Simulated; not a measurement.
```xyz
30
Lattice="6.2280 0.0000 0.0000 -3.1140 5.3936 0.0000 0.0000 0.0000 17.8442" Properties=species:S:1:pos:R:3 pbc="T T T"
Rb    0.0000    0.0000    0.0000
Rb    3.1140    1.7978    5.9480
Rb    0.0000    3.5957   11.8962
Rb    0.0000    3.5957    2.9741
Rb    0.0000    0.0000    8.9221
Rb    3.1140    1.7978   14.8701
P     0.0000    0.0000    4.4611
P     3.1140    1.7978   10.4091
P     0.0000    3.5957   16.3573
P     3.1140    1.7978    1.4870
P     0.0000    3.5957    7.4352
P     0.0000    0.0000   13.3832
O     1.4822    0.0000    4.4611
O     4.5962    1.7978   10.4091
O     1.4822    3.5957   16.3573
O     2.3729    4.1100    4.4611
O     2.3729    0.5142   10.4091
O    -0.7411    2.3121   16.3573
O     3.8551    0.5142    1.4870
O     0.7411    2.3121    7.4352
O    -2.3729    4.1100   13.3832
O     1.6318    1.7978    1.4870
O    -1.4822    3.5957    7.4352
O     4.7458    0.0000   13.3832
O     3.8551    3.0815    1.4870
O     0.7411    4.8794    7.4352
O     0.7411    1.2836   13.3832
O    -0.7411    1.2836    4.4611
O     2.3729    3.0815   10.4091
O    -0.7411    4.8794   16.3573
```

Space group R-3c; a structure from a database of computed crystals, not necessarily the ambient phase; started from the NaCO3-167 prototype, which need not be the ambient phase.

Level of theory: DFT, r2SCAN+rVV10, plane waves, PAW.

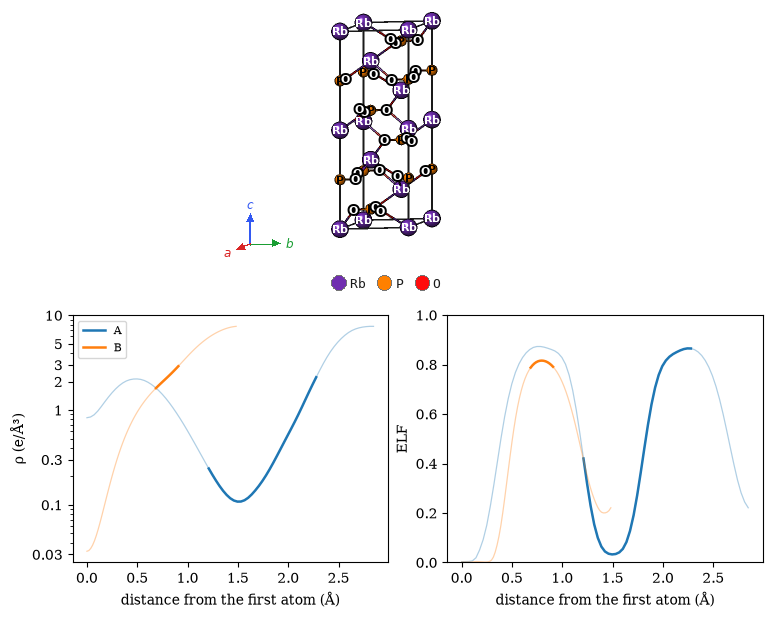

RbPO3. Valence charge density (pseudo) and ELF along straight lines between neighbouring atoms. Thin, pale parts lie inside the atomic spheres. The structure is drawn too.

In a PAW calculation such maps are meaningful between the atoms, not at the nuclei.

Q: Which curve belongs to which contact (P–O and Rb–O)? The first atom named is at distance zero.

A: Curve A: Rb–O (2.85 Å): ρ is about 0.12 e/Å³ halfway; the ELF is about 0.05 at the midpoint; a largely ionic contact. Curve B: P–O (1.48 Å): ρ is about 1.9 e/Å³ halfway; the ELF peaks at about 0.80 between the atoms, as expected for a shared but strongly polarised pair.

Time and hardware: the r2SCAN+rVV10 relaxation behind this (10 atoms in its input) needed 60 s (wall time) on 4 threads of Intel Xeon Platinum 8488C (Sapphire Rapids), with a peak memory of 1.9 GiB. The command was `dft run input.yaml --threads 4 --pin off --max-ram 4608MiB --backend cpu --events-out ev --progress --plain --runs-dir out`. The host was shared with other jobs. The program was a development build.
